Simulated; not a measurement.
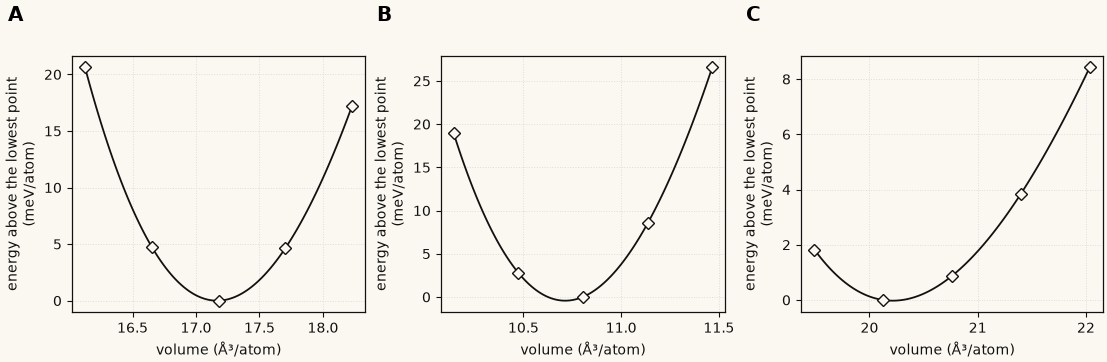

Each panel shows the energy above the lowest point against volume for one of these solids: CsO₂, Fm-3m (No. 225); SeO₂, Fm-3m (No. 225); SrO, Fm-3m (No. 225).

How it was computed, with a development build: equation of state of a cubic crystal from periodic Kohn-Sham density functional theory without spin, third-order Birch-Murnaghan fit to the free energies; pressure corrected for the finite basis. Level: r2SCAN.

Match the panels to the solids.

Answer. A is SrO (energy above the lowest point from 0.0 meV/atom to 20.6 meV/atom, V0 17.17 Å³/atom, B0 93.5 GPa); B is SeO₂ (energy above the lowest point from 0.0 meV/atom to 26.6 meV/atom, V0 10.71 Å³/atom, B0 185 GPa); C is CsO₂ (energy above the lowest point from 0.00 meV/atom to 8.42 meV/atom, V0 20.21 Å³/atom, B0 20.8 GPa).

For CsO₂, limits of the calculation: cubic model structure, not the ambient form; modest k-mesh, values are not fully converged in k; no spin polarisation, a magnetic state may lie lower.

For SeO₂, limits of the calculation: cubic model structure, not the ambient form.

For SrO, limits of the calculation: pseudopotentials made with PBE, not this functional.
